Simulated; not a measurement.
WS2 (space group P-3m1, No. 164). Coordinates: the end point of a relaxation with DFT PBE+D3(BJ), scalar-relativistic, plane waves, PAW; the starting structure was generated, so it need not be a known form of this composition.

```cif
data_structure
_symmetry_space_group_name_H-M 'P 1'
_symmetry_Int_Tables_number 1
_cell_length_a 3.1875
_cell_length_b 3.1875
_cell_length_c 5.8846
_cell_angle_alpha 90.000
_cell_angle_beta 90.000
_cell_angle_gamma 120.000
_cell_volume 51.78
loop_
_atom_site_label
_atom_site_type_symbol
_atom_site_fract_x
_atom_site_fract_y
_atom_site_fract_z
_atom_site_occupancy
W1 W 0.00000 0.00000 0.00000 1
S1 S 0.66667 0.33333 0.73292 1
S2 S 0.33333 0.66667 0.26708 1
```

Describe how the polyhedra about W are linked (bonds: S–W below 2.7 Å).

W: WS6 octahedron, sharing edges with six neighbours.

They form layers of edge-sharing octahedra parallel to (001).

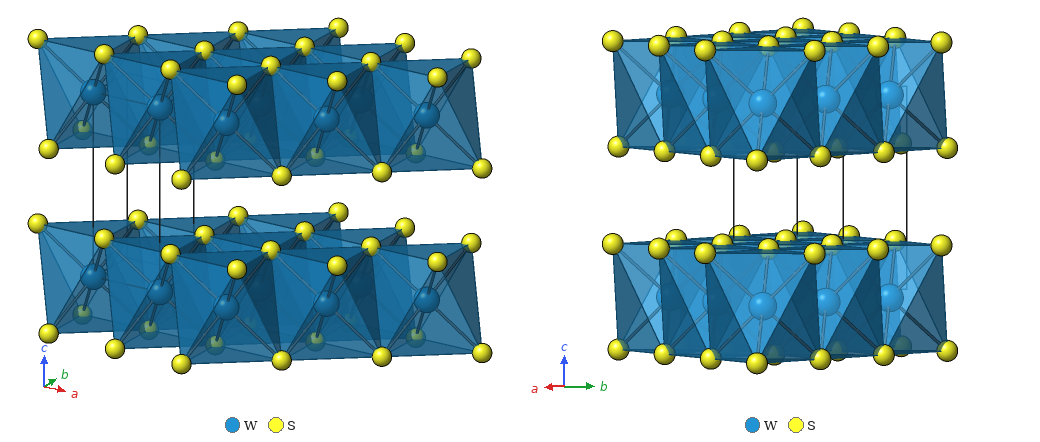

Polyhedra are drawn about W (bonds: S–W below 2.7 Å); other atoms are plain spheres. Two views of the same piece.

The PBE+D3(BJ) cell relaxation behind this (3 atoms in its input) needed 65 s (wall time) on one thread of Arm Neoverse V2, with a peak memory of 0.56 GiB. The host was shared with other jobs. The program was a development build.
